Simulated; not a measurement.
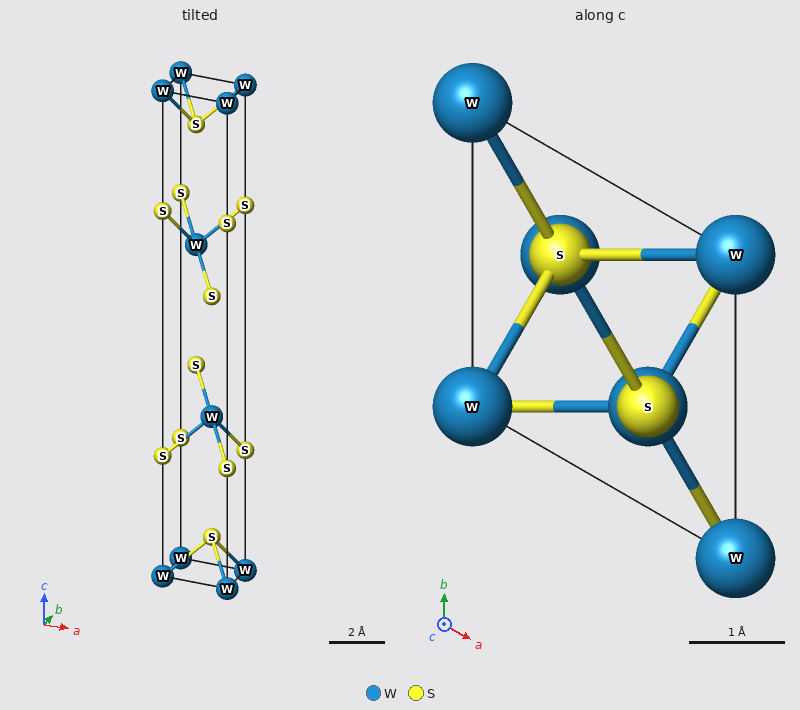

The figure gives a ball-and-stick picture of the atoms, viewed slightly off an axis and along the c axis. Atoms at the boundary of the conventional unit cell (the box) are drawn once for each face, edge or corner they touch.

WS$_{2}$, space group R-3m (No. 166), a = 3.20 Å, b = 3.20 Å, c = 18.26 Å, α = 90.00°, β = 90.00°, γ = 120.00°.

Theory: DFT, HSE06, plane waves, PAW. Numerical settings: wavefunction cutoff 420 eV, k-points about 0.38 Å⁻¹ apart, Fermi-Dirac smearing of 0.02 eV, no spin polarisation.

> Metal or not?

No gap: in this calculation bands cross the Fermi level.

> What is the computed pressure?

The computed pressure is -1.2 GPa (stretched: it would shrink).

The initial geometry was a structure type filled with these elements by a generator (whether the compound takes this form wasn't checked). Earlier steps of the study, as a rule a relaxation of our own, may have changed the cell and positions, so they can lie some per cent off the listed ones. A calculation with the program used it as input.

Run time: the HSE06 single point behind this (3 atoms in its input) took 47 s (wall time) on 2 threads of Arm Neoverse V1, with a peak memory of 1.7 GiB. The command was `dft run input.yaml --threads 2 --pin off --max-ram 2211MiB --backend cpu --events-out ev --progress --plain --runs-dir out`. The host was shared with other jobs. The program was a development build.
